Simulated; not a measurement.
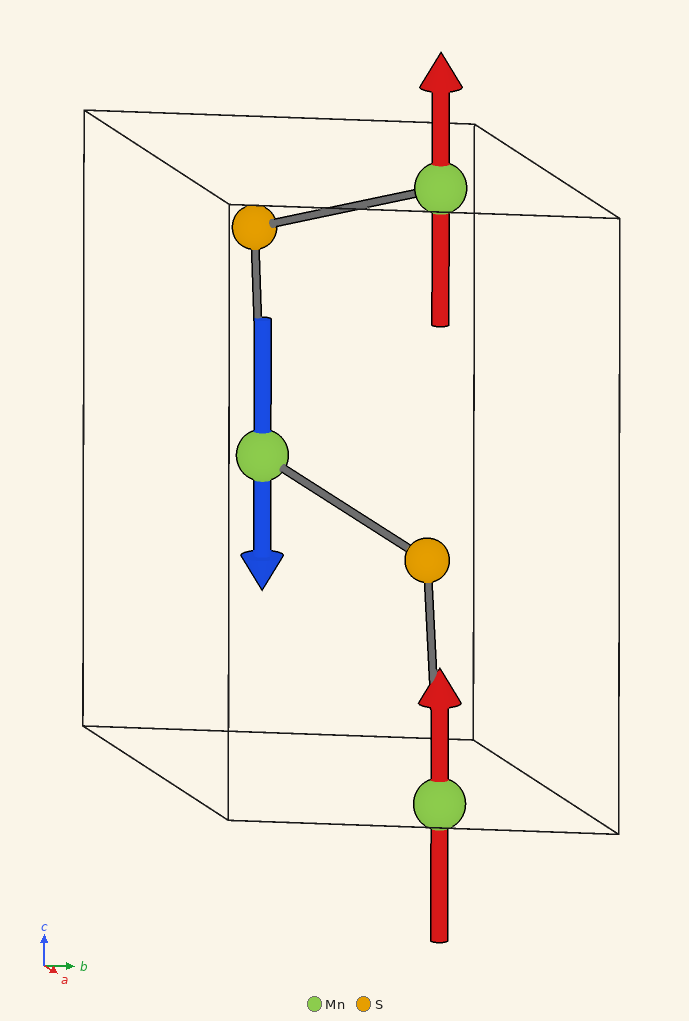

Drawn in the ball-and-stick manner and seen slightly off an axis. The cell (the run's own, in a reduced setting) is drawn as a box. Arrows are the site magnetic moments above 0.25 μB (those induced on non-metal atoms are left out); longer means larger, in their computed directions (spin part only); red points roughly along the largest moment (counted as +), blue roughly against it and purple across it.

This is the state reached for MnS. Results below were computed with an electronic-structure code, DFT, PAW plane waves, PBE, spin-orbit; the settings were a basis cut at 420 eV, k-points about 0.36 Å⁻¹ apart, Fermi-Dirac smearing of 0.1 eV, spinor wavefunctions.

What is the magnetic arrangement?

Answer. Antiferromagnetic (within this cell). Site moments: 1 Mn +4.0 μB and 1 Mn −4.0 μB. The net spin moment of the whole cell is 0.0 μB.

Note that this is a known structure type with the cell strained and the atoms shaken on purpose, and that it hasn't been relaxed. An electronic-structure calculation with the program was run on it.

At this level of theory the cell isn't at rest (force components up to 1.3 eV/Å), so its distances can differ from those at equilibrium, the more so the softer the solid, and its magnetic state may change on relaxation.

Timing: the run behind this (4 atoms in its input) took 1.9 min of wall time on 2 threads (processor not recorded). The program was a development build.
